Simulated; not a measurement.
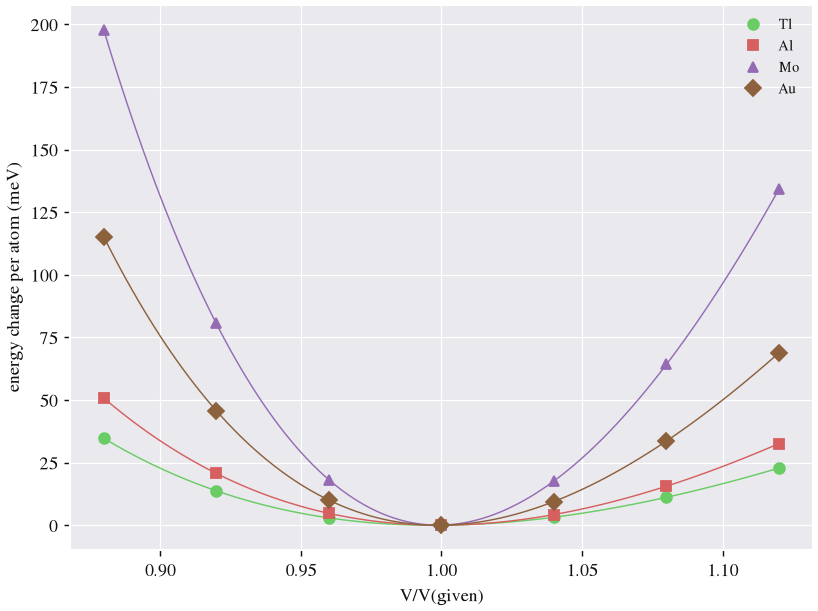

Plotted: energy change per atom against V/V(given), with one curve for each element, for Al, Au, Mo and Tl (all in space group P6/mmm (No. 191)).

Computed with an electronic-structure code: plane-wave DFT, scalar-relativistic PAW made under PBE with cores redone for the functional, no dispersion; the given relaxed cell is scaled uniformly, energy at zero smearing counts from the unscaled cell, pressure at the given Fermi-Dirac smearing is positive in compression. Level: BLYP, no spin polarisation.

- wave cutoff: 420 eV
- smearing width: 0.1 eV

Settings that differ: Tl: k mesh 7×7×10; Al: k mesh 9×9×12; Mo: k mesh 9×9×14; Au: k mesh 9×9×12; V(given) differs: Tl 35.92 Å³/atom, Al 18.49 Å³/atom, Mo 16.80 Å³/atom, Au 19.87 Å³/atom.

> Order the curves by fitted bulk modulus, smallest first.

Tl 17, Al 48, Au 98, Mo 213 GPa.

Cost: 28 timed runs behind this (BLYP equation of state; inputs of 3 atoms) took 1 to 4.4 s of wall time each (median 2.5 s), on 2 threads of various AMD EPYC and Arm Neoverse processors (where recorded). Some hosts were shared, and the program was a development build.
